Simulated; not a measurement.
Single-point calculation, with input and output: CdAg2SnS4

System: CdAg2SnS4 (I-42m, 8 atoms in the cell).
Method: DFT, r2SCAN, plane waves, PAW, no spin polarisation.

The structure was built on a prototype by a generator; it need not be a known phase. The geometry comes from this level: r2SCAN. It belongs to a series of runs on one base structure; here: volume -6%. Figures and captions count atoms from 1; the log counts them from 0 in places.

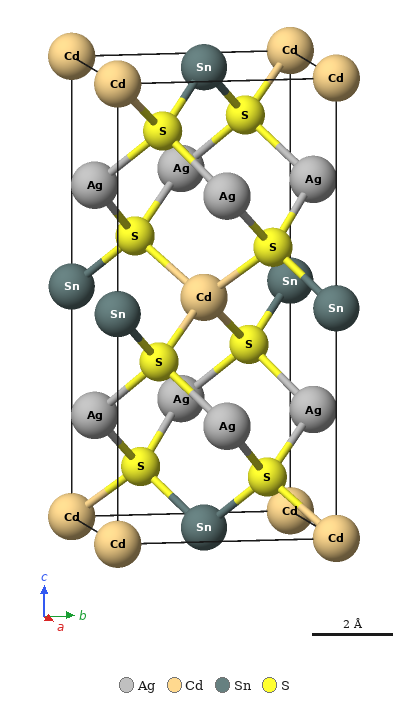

Fig. 1: The structure (ball-and-stick view of the cell 2 times as large as that of the calculation, set on its symmetry axes, seen slightly off an axis). An atom can appear more than once, as a periodic image. Near neighbours in the periodic cell (some may lie outside the picture): Ag has 4 S at 2.50 Å; Cd has 4 S at 2.51 Å; Sn has 4 S at 2.37 Å; S has 2 Ag at 2.50 Å, 1 Cd at 2.51 Å and 1 Sn at 2.37 Å.

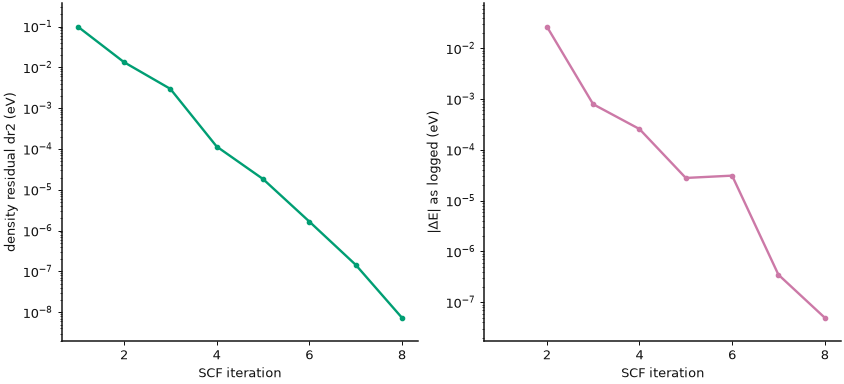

Fig. 2: Convergence of the self-consistent field: density residual dr2 and size of the energy change against the SCF iteration. The residual falls at every step.

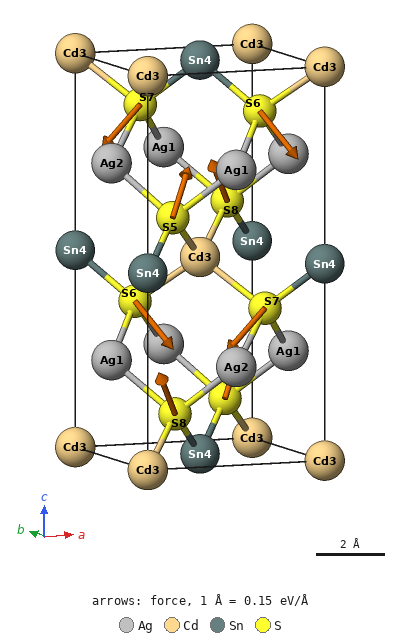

Fig. 3: Forces on the atoms as orange arrows (ball-and-stick view of the cell 2 times as large as that of the calculation, set on its symmetry axes, seen slightly off an axis; atoms are numbered from 1 in the order of the input). The largest act on all 4 S atoms (0.28 eV/Å). The geometry is not a stationary point of this energy.

The input that produced these results follows, with the program's output.

The input
```yaml
crystal:
  lattice:
    - [-2.8124459554, 2.8124459554, 5.8418950293]
    - [2.8124459554, -2.8124459554, 5.8418950293]
    - [2.8124459554, 2.8124459554, -5.8418950293]
  atoms:
    - { symbol: Ag, position: [0.75, 0.25, 0.5] }
    - { symbol: Ag, position: [0.25, 0.75, 0.5] }
    - { symbol: Cd, position: [0.0, 0.0, 0.0] }
    - { symbol: Sn, position: [0.5, 0.5, 0.0] }
    - { symbol: S, position: [0.8605830375, 0.8605830375, 0.4788737099] }
    - { symbol: S, position: [0.1394169625, 0.6182906724, 0.0] }
    - { symbol: S, position: [0.6182906724, 0.1394169625, 0.0] }
    - { symbol: S, position: [0.3817093276, 0.3817093276, 0.5211262901] }
kpoints:
  mp_grid: { grid: [6, 6, 6] }
hamiltonian:
  xc: r2scan
scf:
  occupations: { method: fixed }
  n_extra_bands: 6
output:
  forces: true
  stress: true
  eigenvalues: true
```

Launched with:
```bash
dft run input.yaml --threads 2 --pin off --max-ram 3686MiB --backend cpu --events-out ev --progress --plain --runs-dir out
```

Log
```
scf.n_extra_bands = 6 over 48 filled bands (N_el = 96.0): the run solves 54 bands
Engine: dft, aarch64-unknown-linux-gnu
Pseudopotentials: kind: paw
Pseudopotential: Ag, paw, valence charge 19, recommended cutoff 500 eV (meta_gga), Ag.paw
Pseudopotential: Cd, paw, valence charge 20, recommended cutoff 500 eV (meta_gga), Cd.paw
Pseudopotential: Sn, paw, valence charge 14, recommended cutoff 500 eV (meta_gga), Sn.paw
Pseudopotential: S, paw, valence charge 6, recommended cutoff 500 eV (meta_gga), S.paw
Functional definition: r2SCAN
  parameter k0 = 0.174
  parameter k1 = 0.065
  parameter a1 = 4.9479
  exchange = r2scan_x(k0 = k0, k1 = k1, a1 = a1)
  correlation = r2scan_c
Crystal: 8 atoms, lattice volume = 184.834 Å³
Basis set: ecut = 500 eV, 4725 PW (Γ), exchange–correlation on 216×216×216 points (64 copies of the dense FFT grid, shifted against one another)
Bands: 54, of which v1, the nominal top of the filled ones, is band 48 counted from 1 (47 counted from 0)
Symmetry: 8 space group operations
Space group: I-42m (ITA 121), of the structure as read, at distance tolerance 5.7e-5 Å
k-points: 30 of 216 (time reversal used)
Non-local potential: Ag, projectors of the file, l = 0: 3, l = 1: 2, l = 2: 2, l = 3: 1
Non-local potential: Cd, projectors of the file, l = 0: 3, l = 1: 2, l = 2: 2, l = 3: 1
Non-local potential: Sn, projectors of the file, l = 0: 2, l = 1: 2, l = 2: 2, l = 3: 2
Non-local potential: S, projectors of the file, l = 0: 2, l = 1: 2, l = 2: 2
PAW form: soft (Blöchl's): semilocal exchange-correlation on the pseudo side does not see the compensation charge
PAW frozen core: Ag, regenerated for the run's functional (the file was generated under x = pbe(κ = 0.804, μ = 0.2195149727645171), c = pbe(β = 0.06672455060314922))
PAW frozen core: Cd, regenerated for the run's functional (the file was generated under x = pbe(κ = 0.804, μ = 0.2195149727645171), c = pbe(β = 0.06672455060314922))
PAW frozen core: Sn, regenerated for the run's functional (the file was generated under x = pbe(κ = 0.804, μ = 0.2195149727645171), c = pbe(β = 0.06672455060314922))
PAW frozen core: S, regenerated for the run's functional (the file was generated under x = pbe(κ = 0.804, μ = 0.2195149727645171), c = pbe(β = 0.06672455060314922))
PAW one-centre angular grid: Ag, 590 points (default); XC on 160 Gauss nodes
PAW one-centre angular grid: Cd, 590 points (default); XC on 160 Gauss nodes
PAW one-centre angular grid: Sn, 590 points (default); XC on 249 of its mesh's 2787 points in the sphere
PAW one-centre angular grid: S, 302 points (default); XC on 160 Gauss nodes
Initial density: superposition of atomic densities (neutral atoms: chi_scale 0, normalization atom), corrected by the library's trained network
Initial wavefunctions: pseudopotential atomic-orbital guess
Functional: x = r2scan, c = r2scan; τ floored in thin density (d = 2e-4 eV/Å³)
SCF iter   1: F=—  HF=-33141.404433 eV  |F-HF|=—  |Δ(HF+E_count)|=         —  Δρ=7.60e-3  dr2=1.00e-1  dr2_τ=4.77e-2  ethr=1.77e-3  ⟨swp⟩=5.0  Hψ=5681  notcnv=0  defer=111
preconditioner: auto → Resta (q_TF=auto, 2.446 Å⁻¹)  ε∞=4.8  [insulator: Δε(μ)=0.848 eV  Ē_g=11.870 eV  n_scr=36 (ndim 8)  ℏωp=23.2 eV  f_vac=0.079  ε∞_Penn≈4.8]
SCF iter   2: F=—  HF=-33141.431226 eV  |F-HF|=—  |Δ(HF+E_count)|=   2.68e-2  Δρ=3.77e-3  dr2=1.34e-2  dr2_τ=2.21e-3  ethr=1.04e-4  ⟨swp⟩=2.1  Hψ=2549  notcnv=0  defer=120
SCF iter   3: F=—  HF=-33141.432018 eV  |F-HF|=—  |Δ(HF+E_count)|=   7.92e-4  Δρ=1.55e-3  dr2=2.97e-3  dr2_τ=1.50e-4  ethr=1.39e-5  ⟨swp⟩=3.0  Hψ=2484  notcnv=0  defer=120
SCF iter   4: F=—  HF=-33141.432276 eV  |F-HF|=—  |Δ(HF+E_count)|=   2.57e-4  Δρ=2.26e-4  dr2=1.15e-4  dr2_τ=6.27e-6  ethr=3.10e-6  ⟨swp⟩=2.0  Hψ=2246  notcnv=0  defer=120
SCF iter   5: F=—  HF=-33141.432304 eV  |F-HF|=—  |Δ(HF+E_count)|=   2.80e-5  Δρ=8.28e-5  dr2=1.84e-5  dr2_τ=6.54e-7  ethr=1.20e-7  ⟨swp⟩=2.0  Hψ=2947  notcnv=0  defer=65
SCF iter   6: F=—  HF=-33141.432273 eV  |F-HF|=—  |Δ(HF+E_count)|=   3.11e-5  Δρ=2.65e-5  dr2=1.67e-6  dr2_τ=5.58e-8  ethr=1.92e-8  ⟨swp⟩=2.0  Hψ=2897  notcnv=0  defer=43
SCF iter   7: F=—  HF=-33141.432273 eV  |F-HF|=—  |Δ(HF+E_count)|=   3.48e-7  Δρ=8.58e-6  dr2=1.46e-7  dr2_τ=6.57e-9  ethr=1.74e-9  ⟨swp⟩=2.0  Hψ=2924  notcnv=0  defer=43
SCF iter   8: F=-33141.432273 eV  HF=-33141.432273 eV  |F-HF|=8.88e-10  |Δ(HF+E_count)|=   4.96e-8  Δρ=2.00e-6  dr2=7.35e-9  dr2_τ=7.76e-10  ethr=1.04e-10  ⟨swp⟩=11.9  Hψ=7454  notcnv=0
SCF 1 converged in 8 iterations: F = -33141.432273 eV  dr2 = 7.35e-9
  greatest PAW one-centre occupation: 1.002 electrons in one spin orbital (limit 2), on the Cd atom at site 2 (counted from 0), in its partial waves of l = 1
SCF converged after 8 iterations
Free energy (F): -33141.432273 eV
Harris-Foulkes:  -33141.432273 eV  (|F-HF|=8.88e-10)
Internal energy: -33141.432273 eV  (E = F + TS)
E sigma→0 (E₀):  -33141.432273 eV
Fermi energy:    7.968639 eV
--- Per-component energies (eV) ---
  E_band       = -1444.660178
  E_kinetic    = 2180.226107
  E_local      = -12033.508098  (includes V_loc(G=0)·N_el)
  E_nonlocal   = 283.027081
  E_hartree    = 5555.751627
  E_xc         = -1265.025264
  E_vxc        = -1252.261256  (∫ρ·V_xc dr)
  E_paw        = -18557.070595  (= ΣΔE_a)
  E_vpaw       = -1813.041959  (= ΣTr[D̂ρ^β])
  E_aug_tail   = 0.000132  (compensation charges beyond the density's cutoff)
  E_vtau       = 79.392193  (kinetic-family band-sum trace: ∫τ·v_τ [+ j·A + Jᵃ·Aᵃ] dr)
  E_ewald      = -9303.546124
  E_core_change = -1.287139  (= ΣΔE_core)
  E_smearing   = -0.000000  (= −TS)
  E_closure    = -0.000000  (closes the sum)
  Σ components = -33141.432273   (vs F -33141.432273, Δ=0.00e0)
--- Forces (eV/Å), atoms counted from 1 ---
  atom   1  Ag     0.00000000    -0.00000000     0.00000000
  atom   2  Ag     0.00000000     0.00000000     0.00000000
  atom   3  Cd     0.00000000     0.00000000     0.00000000
  atom   4  Sn     0.00000000     0.00000000     0.00000000
  atom   5  S      0.13141414     0.13141414     0.20827055
  atom   6  S      0.13141414    -0.13141414    -0.20827055
  atom   7  S     -0.13141414     0.13141414    -0.20827055
  atom   8  S     -0.13141414    -0.13141414     0.20827055
  max |Σ_I F_I| component: 5.55e-17 eV/Å
--- Stress (GPa, compression-positive) ---
        4.389529      -0.000000       0.000000
        0.000000       4.389529       0.000000
        0.000000       0.000000       4.603780
  P = ⅓ Tr σ = 4.4609 GPa (44.609 kbar)
--- Band table (eV; the first three rows and the last of 30) ---
  k-point 0: bands = ["-97.0210", "-85.1655", "-85.1654", "-57.2155", "-57.1690", "-57.1690", "-47.8287", "-47.8287", "-47.8273", "-47.8273", "-47.7956", "-47.7953", "-14.6941", "-14.6941", "-14.6775", "-14.5705", "-14.5564", "-6.5063", "-5.2461", "-5.1801", "-5.1801", "-0.6346", "-0.5799", "-0.5563", "-0.5563", "-0.4805", "0.3895", "2.7845", "2.8424", "3.4403", "3.4403", "3.6161", "3.6161", "3.6481", "3.7414", "3.8680", "4.8255", "4.8772", "5.0304", "5.0304", "5.4010", "5.5319", "5.5319", "5.5376", "5.7044", "7.5842", "7.9686", "7.9686", "8.7655", "10.9393", "11.9203", "12.5080", "12.5668", "12.5669"]
  k-point 1: bands = ["-97.0210", "-85.1655", "-85.1654", "-57.2155", "-57.1690", "-57.1690", "-47.8287", "-47.8284", "-47.8277", "-47.8273", "-47.7956", "-47.7954", "-14.6942", "-14.6942", "-14.6776", "-14.5704", "-14.5562", "-6.4096", "-5.2663", "-5.2407", "-5.2231", "-0.7445", "-0.5677", "-0.5600", "-0.5401", "-0.4706", "0.5402", "2.7021", "3.0955", "3.2436", "3.4813", "3.5498", "3.6035", "3.6131", "3.8344", "3.8484", "4.3678", "4.6051", "4.9568", "5.0493", "5.2514", "5.3484", "5.9687", "6.0284", "6.4606", "6.9655", "7.4298", "7.9026", "9.6204", "11.4245", "11.7215", "12.5376", "12.6061", "12.9392"]
  k-point 2: bands = ["-97.0210", "-85.1654", "-85.1654", "-57.2155", "-57.1690", "-57.1690", "-47.8288", "-47.8284", "-47.8276", "-47.8273", "-47.7955", "-47.7954", "-14.6944", "-14.6943", "-14.6780", "-14.5703", "-14.5558", "-6.2091", "-5.3860", "-5.3069", "-5.2657", "-0.7680", "-0.5637", "-0.5424", "-0.5276", "-0.4542", "0.5136", "2.4406", "2.7952", "2.9589", "3.5500", "3.6005", "3.6073", "3.7420", "3.9125", "4.2065", "4.3208", "4.3666", "4.9065", "4.9980", "5.3959", "5.7506", "5.9891", "6.4725", "6.6328", "6.8185", "7.2315", "7.7201", "10.0718", "11.1854", "11.9670", "12.3605", "13.0646", "13.3465"]
  k-point 29: bands = ["-97.0210", "-85.1655", "-85.1654", "-57.2155", "-57.1690", "-57.1690", "-47.8287", "-47.8287", "-47.8273", "-47.8273", "-47.7956", "-47.7953", "-14.6940", "-14.6940", "-14.6776", "-14.5704", "-14.5564", "-6.3000", "-5.5349", "-5.1815", "-5.1815", "-0.6305", "-0.6033", "-0.5584", "-0.5584", "-0.4910", "0.3664", "2.6005", "3.1385", "3.1385", "3.3639", "3.4799", "3.6927", "3.6927", "4.0337", "4.1911", "4.6349", "4.8249", "5.3502", "5.4771", "5.4771", "5.6528", "6.0620", "6.0620", "6.0977", "6.1878", "7.2458", "7.2458", "10.3805", "10.9036", "10.9774", "10.9774", "11.5541", "12.6849"]
```

Key numbers

| quantity | value |
| --- | --- |
| outcome | converged |
| space group (tolerance 0.01 Å) | I-42m (121) |
| electrons treated | 96 |
| free energy | −33141.4323 eV |
| Fermi energy | 7.969 eV |
| gap on the k-point mesh | 0.80 eV |
| pressure | 4.46 GPa |
| largest force (length of the vector) | 0.279 eV/Å |
| hardware | 2 threads of Arm Neoverse V1, 24 GiB of memory available, shared host |
| wall time | 37 s (CPU time 74 s) |
| peak memory | 1.2 GiB |
